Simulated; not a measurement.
System: a single layer of BiTeBr, 3 atoms in the cell, relaxed with r2SCAN.

```
Bi Te Br
1.0
     4.20054    0.00000    0.00000
    -2.10027    3.63777    0.00000
     0.00000    0.00000   31.02867
Bi Te Br
1 1 1
Direct
  0.33333 0.66667 0.29179
  0.66667 0.33333 0.35102
  0.66667 0.33333 0.22735
```

Method: PBE, built-in PAW set, no spin polarisation, no spin-orbit coupling, 12×12×1 k mesh, 420 eV cutoff, Fermi-Dirac smearing of 0.02 eV.

What will the density of states look like?

There is a gap; over the k points computed it is 1.85 eV (indirect; the smallest direct gap on the k mesh is 2.28 eV). Within the window shown, the tallest peak of the filled states lies 0.7 eV under the valence-band top, at about 5.8 states per eV and cell.

Spin-orbit coupling is left out, which matters for Bi, Te and Br. The sheet was built from a prototype and needn't be a known or stable phase.

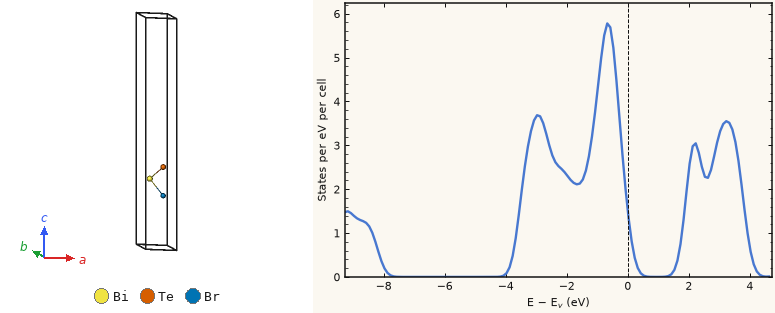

Density of states, beside the structure. Energies are counted from the top of the valence band. The DOS curve is built from the levels of the k mesh with Gaussians 0.55 eV wide, which also blur the band edges; ripples of that width can come from the mesh.

Cost: the PBE band structure behind this (3 atoms in its input) took 13 s on 4 threads of Arm Neoverse V2. Launch command: `dft run input.yaml --threads 4 --pin off --max-ram 5529MiB --backend cpu --events-out ev --progress --plain --runs-dir out`. The host was shared with other jobs. The program was a development build.
